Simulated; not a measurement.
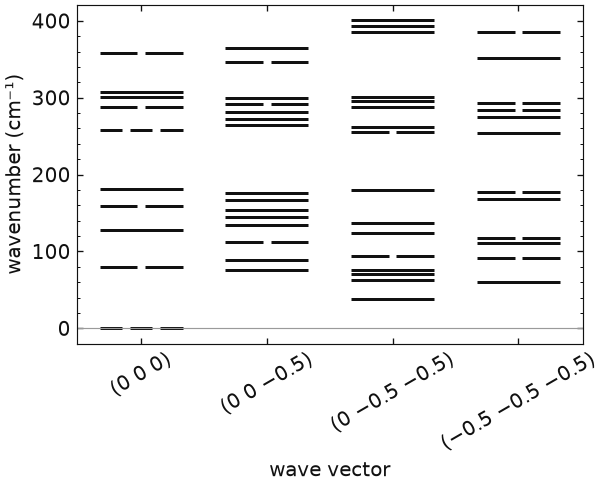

How it was computed, with an electronic-structure code: harmonic phonon frequencies at the irreducible points of a q mesh with atoms at rest in the given cell, q in fractions of the reciprocal cell vectors, no long-range term at q = 0, imaginary frequencies are negative, the first points where there are many; plane waves with PAW datasets. Level: PBE, no spin polarisation.

- wave cutoff: 420 eV
- k mesh: 6×6×6
- occupations: fixed
- pressure: 0 GPa
- phonon method: linear response
- q mesh: 2×2×2

The given structure:
```
CELL_PARAMETERS angstrom
5.40161 3.11862 1.23647
-5.40161 3.11862 1.23647
0.00000 -6.23724 1.23647
ATOMIC_POSITIONS crystal
Li 0.79914 0.18639 0.79914
Li 0.18639 0.79914 0.79914
Li 0.79914 0.79914 0.18639
Cl 0.19301 0.19301 0.82931
Cl 0.82931 0.19301 0.19301
Cl 0.19301 0.82931 0.19301
```

Caption: Phonon frequencies at several wave vectors (in fractions of the reciprocal vectors of the given cell) for LiCl, space group R3m (No. 160) (cell built by us, not taken from a database). Imaginary frequencies are drawn as negative.

No frequency is imaginary, so the structure is stable to these displacements at the wave vectors computed. The highest mode among the wave vectors computed lies at 401.2 cm⁻¹, at (0 −0.5 −0.5) (at the zone centre itself the field of polar modes is left out).

Time and hardware: the PBE phonon run behind this took 20 min of wall time on one thread of Arm Neoverse V1, with a peak memory of 1.4 GiB. Command: `dft run input.yaml --threads 1 --pin off --max-ram 2560MiB --backend cpu --events-out ev --progress --plain --runs-dir out`. The host was shared, and the program was a development build.
